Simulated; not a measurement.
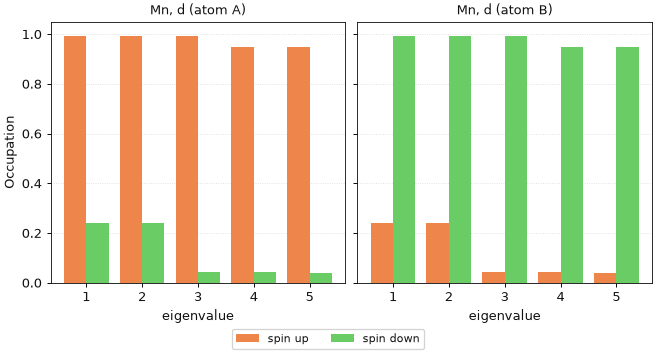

Eigenvalues of the local occupation matrix of the d shell, one panel for each unlike atom (Löwdin-orthogonalised atomic projectors).

The input:

```
crystal:
  lattice:
    - [5.51807394, 2.75903697, 2.75903697]
    - [2.75903697, 5.51807394, 2.75903697]
    - [2.75903697, 2.75903697, 5.51807394]
  atoms:
    - { symbol: Mn, position: [0.0, 0.0, 0.0], spin: 4.0 }
    - { symbol: Mn, position: [0.5, 0.5, 0.5], spin: -4.0 }
    - { symbol: Sb, position: [0.25, 0.25, 0.25] }
    - { symbol: Sb, position: [0.75, 0.75, 0.75] }
kpoints:
  mp_grid: { grid: [6, 6, 6], shift: [0, 0, 0] }
magnetization:
  spin_polarized: true
scf:
  occupations: { method: gaussian, width: 0.012 }
  lower_state_search: "off"
  max_iter: 200
hamiltonian:
  pseudopotentials: { kind: paw }
  xc: pbe
  hubbard:
    projectors: all-electron-ortho-atomic
    sites: [{ species: Mn, l: d, u_eff: 3.41 }]
basis:
  ecutwfc: 420
  fft_grid_basis: typed
output:
  forces: true
  stress: true
  eigenvalues: true
  bader: true
  populations: true
  elf: true
  write_potential: true
  volumetric_format: npy
  dos:
    e_range: [-12, 8]
    de: 0.05
    projected: { site_lists: { Mn: [Mn], Sb: [Sb] } }
checkpoint:
  read: saved_state
```

How many states of the shell are filled, counting eigenvalues over 0.6?

Answer. Counting eigenvalues over 0.6 as filled, Mn (atom A) has 5 filled d states (d⁵), 5 up and 0 down, high spin; the eigenvalues sum to 5.5; Mn (atom B) has 5 filled d states (d⁵), 0 up and 5 down, high spin; the eigenvalues sum to 5.5. The small eigenvalues come from mixing with neighbours' orbitals.

This magnetic state lies 161 meV an atom above the lowest one found. The structure was built from a prototype or by substitution, so it need not be a known phase. The cell is at 10 GPa in this functional.

Run time: the run behind this (4 atoms in its input) took 53 s on one thread (processor not recorded). The program was a development build.
